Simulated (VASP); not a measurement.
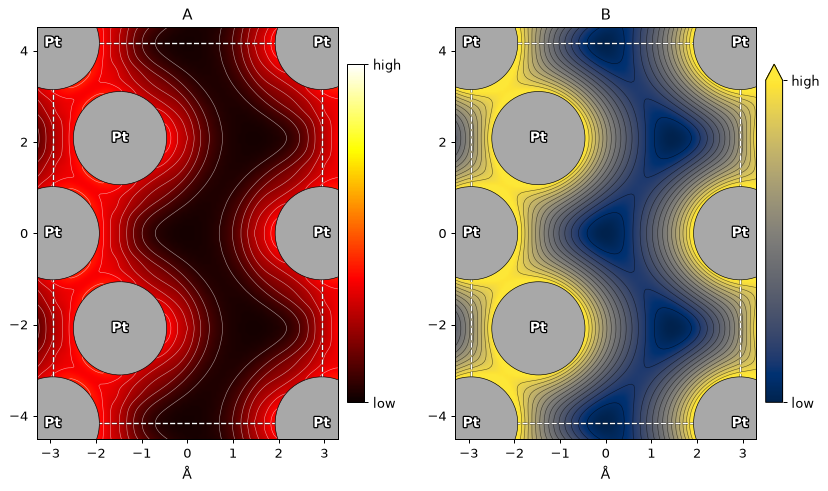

Pt: 2 fields on the (110) plane of the conventional cell, with unlabelled colour scales. Grey discs cover the atomic cores.

Space group Fd-3m; a generated structure, not necessarily the stable one; a base cell at its own volume.

The calculation used VASP, Kohn-Sham DFT of a periodic cell, BLYP, VASP PAW PBE potentials, recommended.

Match the panels to the quantities (electron localisation function and valence pseudo-density).

Answer. Panel A: electron localisation function. Panel B: valence pseudo-density. From the grid: Pt–Pt (2.55 Å): ρ at the midpoint is about 0.55 e/Å³; the ELF is about 0.35 at the midpoint.

The BLYP single point behind this (2 atoms in its input) took 24 s of wall time on one MPI rank of Intel Xeon 6975P-C (Granite Rapids). Command: `mpirun -np 1 vasp_std > vasp.out`. The host was shared with other jobs.
